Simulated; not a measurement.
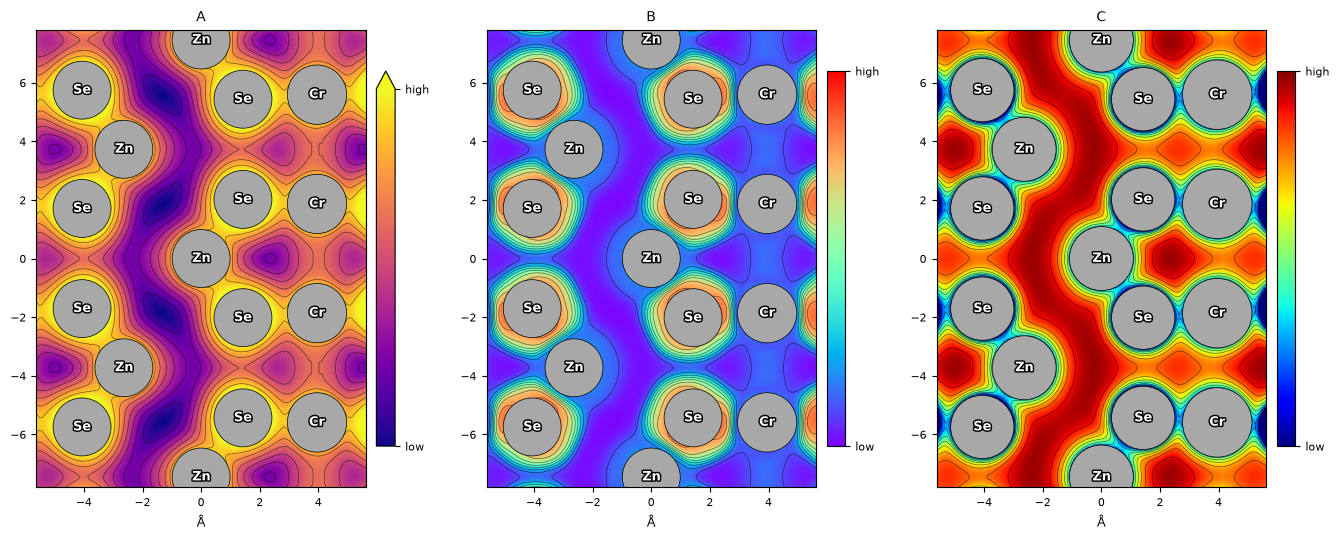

ZnCr₂Se₄: 3 fields on the (011) plane of the conventional cell, with unlabelled colour scales. Grey discs cover the atomic cores.

Space group Fd-3m; a cell that goes back to a database of computed crystals (as listed there, or changed since), not necessarily the ambient phase; spin-polarised.

Method: DFT, r2SCAN, plane-wave PAW, default files, scalar-relativistic, frozen cores.

Q: Which field does each panel show? The fields are: electron localisation function, electrostatic potential energy of an electron and valence pseudo-density.

A: Panel A: valence pseudo-density. Panel B: electron localisation function. Panel C: electrostatic potential energy of an electron (low next to the atoms, rising into the space between them). From the grid: Zn–Se (2.47 Å): ρ is about 0.45 e/Å³ halfway; the ELF is about 0.60 at the midpoint. Cr–Se (2.53 Å): ρ at the midpoint is about 0.43 e/Å³, with its minimum of 0.39 e/Å³ about 1.1 Å from Cr; the ELF is about 0.65 at the midpoint.

The run behind this (14 atoms in its input) took 1.7 min of wall time on 4 threads of Intel Xeon Platinum 8375C (Ice Lake), with a peak memory of 3.5 GiB. The host was shared, so the time is rough. The program was a development build.
